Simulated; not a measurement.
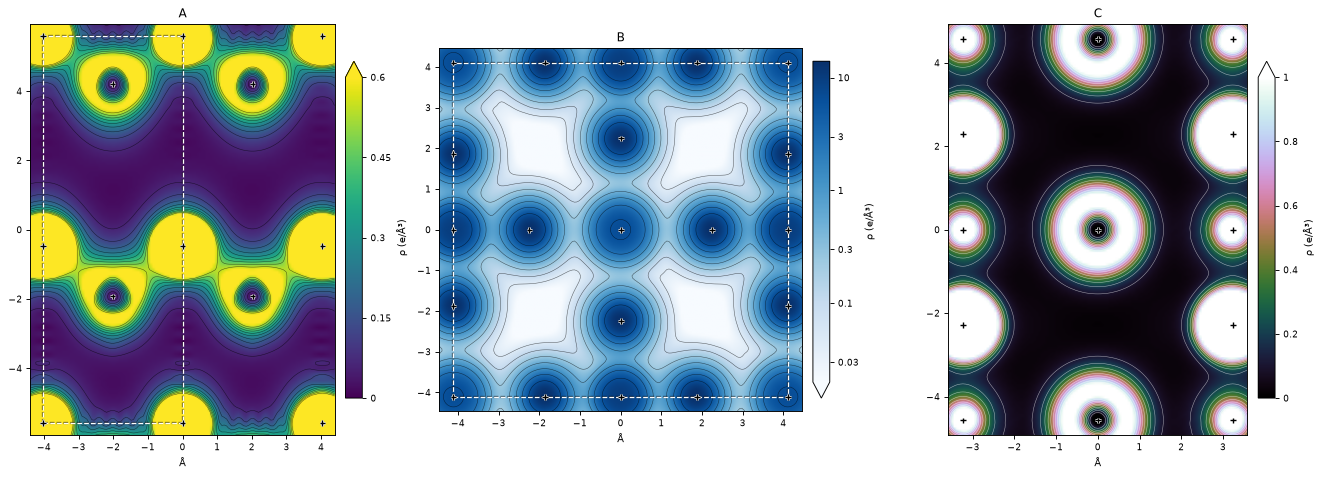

The valence charge density (pseudo) of 3 systems, each on a plane through atoms (crosses mark nuclei in the plane).

The calculation used an electronic-structure code, DFT, r2SCAN+rVV10, plane waves, PAW.

System 1: CsCaH$_{3}$, the (011̄) plane of the calculation cell. Space group Pm-3m; a cell that goes back to a database of computed crystals (as listed there, or changed since), not necessarily the ambient phase; started from the NaNbO3-161 prototype, which need not be the ambient phase.

System 2: ZnSnP$_{2}$, the (010) plane of the conventional cell. Space group P-4m2; started from the II-IV-V2 ordering on zincblende lattice prototype, which need not be the ambient phase.

```yaml
crystal:
  lattice:
    - [4.03830, 0.00000, 0.00000]
    - [0.00000, 4.03830, 0.00000]
    - [0.00000, 0.00000, 11.15561]
  atoms:
    - { symbol: Zn, position: [0.50000, 0.00000, 0.89749] }
    - { symbol: P, position: [0.50000, 0.50000, 0.00000] }
    - { symbol: Zn, position: [0.00000, 0.50000, 0.10251] }
    - { symbol: P, position: [0.00000, 0.00000, 0.22473] }
    - { symbol: Sn, position: [0.50000, 0.00000, 0.35508] }
    - { symbol: P, position: [0.50000, 0.50000, 0.50000] }
    - { symbol: Sn, position: [0.00000, 0.50000, 0.64492] }
    - { symbol: P, position: [0.00000, 0.00000, 0.77527] }
```

System 3: CaTiF$_{6}$, the (010) plane of the conventional cell. Space group Fm-3m; a cell that goes back to a database of computed crystals (as listed there, or changed since), not necessarily the ambient phase; started from the MgZrF6-225 prototype, which need not be the ambient phase; computed without spin polarisation.

```xyz
32
Lattice="8.2174 0.0000 0.0000 0.0000 8.2174 0.0000 0.0000 0.0000 8.2174" Properties=species:S:1:pos:R:3 pbc="T T T"
Ca    4.1087    0.0000    0.0000
Ca    0.0000    4.1087    0.0000
Ca    0.0000    0.0000    4.1087
Ca    4.1087    4.1087    4.1087
Ti    0.0000    0.0000    0.0000
Ti    4.1087    4.1087    0.0000
Ti    4.1087    0.0000    4.1087
Ti    0.0000    4.1087    4.1087
F     1.8676    0.0000    0.0000
F     5.9763    4.1087    0.0000
F     5.9763    0.0000    4.1087
F     1.8676    4.1087    4.1087
F     6.3497    0.0000    0.0000
F     2.2410    4.1087    0.0000
F     2.2410    0.0000    4.1087
F     6.3497    4.1087    4.1087
F     0.0000    1.8676    0.0000
F     4.1087    5.9763    0.0000
F     4.1087    1.8676    4.1087
F     0.0000    5.9763    4.1087
F     4.1087    2.2410    0.0000
F     0.0000    6.3497    0.0000
F     0.0000    2.2410    4.1087
F     4.1087    6.3497    4.1087
F     0.0000    0.0000    1.8676
F     4.1087    4.1087    1.8676
F     4.1087    0.0000    5.9763
F     0.0000    4.1087    5.9763
F     4.1087    0.0000    2.2410
F     0.0000    4.1087    2.2410
F     0.0000    0.0000    6.3497
F     4.1087    4.1087    6.3497
```

Which map belongs to which system?

Answer. Panel A is system 2, ZnSnP$_{2}$: the plane holds Zn, P and Sn. Sn–P (2.49 Å): ρ is about 0.53 e/Å³ halfway. Panel B is system 3, CaTiF$_{6}$: the plane holds Ca, Ti and F. Ti–F (1.87 Å): the density is about 0.79 e/Å³ at the midpoint. Panel C is system 1, CsCaH$_{3}$: the plane holds Cs, Ca and H. Ca–H (2.29 Å): ρ is about 0.22 e/Å³ halfway.

Wall-clock times: r2SCAN+rVV10 relaxation (2 runs, 8 to 10 atoms), 18 to 32 s each; r2SCAN+rVV10 single point (8 atoms), 25 s. They ran on 4 threads of Arm Neoverse V1 or Arm Neoverse V2. Launch command: `dft run input.yaml --threads 4 --pin off --max-ram 4608MiB --backend cpu --events-out ev --progress --plain --runs-dir out`. Each time covers all that its run computed. The hosts were shared, and the program was a development build.
